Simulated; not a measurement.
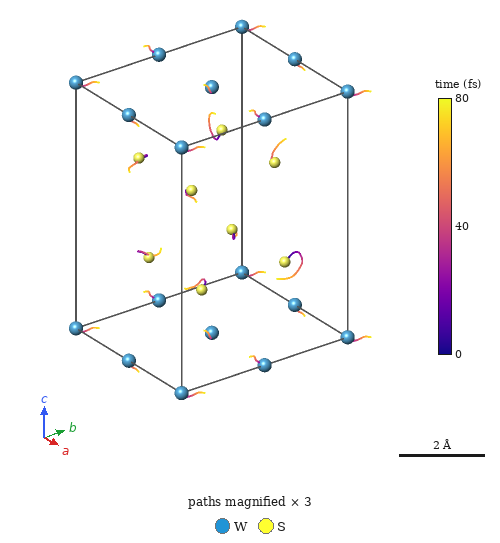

First-principles dynamics of a 12-atom cell of WS2 (built on the 1T (CdI2) bulk type), 80 fs long. Lines trace each atom's path, coloured by time; spheres stand at the starting positions. The excursions are magnified 3 times. Seen slightly off an axis in the simulation cell.

These are results of an electronic-structure code, DFT, r2SCAN, plane waves, PAW, not measurements. Run with plane-wave cutoff 500 eV; k-point mesh 3 × 3 × 2; Fermi-Dirac smearing 0.039 eV; Langevin thermostat (NVT); set temperature 450 K; time step 2 fs.

Question: What do the traces tell about the motion?

Answer: Root-mean-square distances from the starting positions over the second half, with the common drift of all atoms taken out: W 0.11 Å, S 0.11 Å. The run lasts only 80 fs, too short to tell vibration from diffusion. Over the second half the temperature averages 447 K (spread ±51 K). The temperature is still climbing (220 K in the second quarter, 481 K in the last), so the run isn't equilibrated. The potential energy still changes at the end, so equilibrium isn't shown. The potential energy in the second half lies on average 7.7 meV per atom above the first frame.

Limits of the set-up: the k-point mesh may be coarse for a cell with partly filled bands; without a dispersion correction the spacing of layers or molecules that only dispersion holds together is unreliable.

Cost: the r2SCAN dynamics run behind this (12 atoms in its input) took 5.7 min of wall time on 4 threads of Arm Neoverse V1, with a peak memory of 1.1 GiB. Command: `dft run input.yaml --threads 4 --pin off --max-ram 3686MiB --backend cpu --events-out ev --progress --plain --runs-dir out`. The host was shared with other jobs. The program was a development build.
